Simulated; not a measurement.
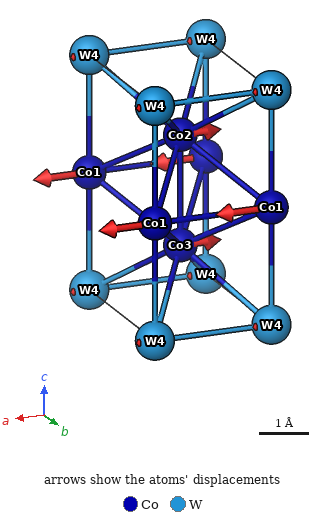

Normal modes of solid Co3W (a generated structure), at the zone centre. The optical levels lie at 108, 163, 164, 175, 182, 204, 224, 234, 268 cm⁻¹. One mode is drawn. Displacements are drawn as red arrows; their common scale and sign are arbitrary. The picture is a ball-and-stick view of the cell of the calculation, seen from a free direction.

Theory: DFT PBE, scalar-relativistic, plane waves, PAW. Settings: plane-wave cutoff 420 eV; k-point mesh 20 × 14 × 10; occupations gaussian; smearing width 0.2 eV; collinear spin.

The frequencies depend somewhat on the k-mesh and the smearing.

To which level does it belong?

Answer. The level at 182 cm⁻¹. This is the B₃u mode, optical level 5 of 9, counted from below, infrared-active by symmetry. The Co (1c) and W sublattices move against the Co (2t) sublattice, along a; the kinetic energy is shared as Co 98 %, W 2 %. The crystal is a metal, so free carriers screen the infrared response.

Run time: the PBE phonon run behind this took 7.2 min of wall time on 4 threads of Intel Xeon 6975P-C (Granite Rapids), with a peak memory of 4.8 GiB. The host was shared, and the program was a development build.
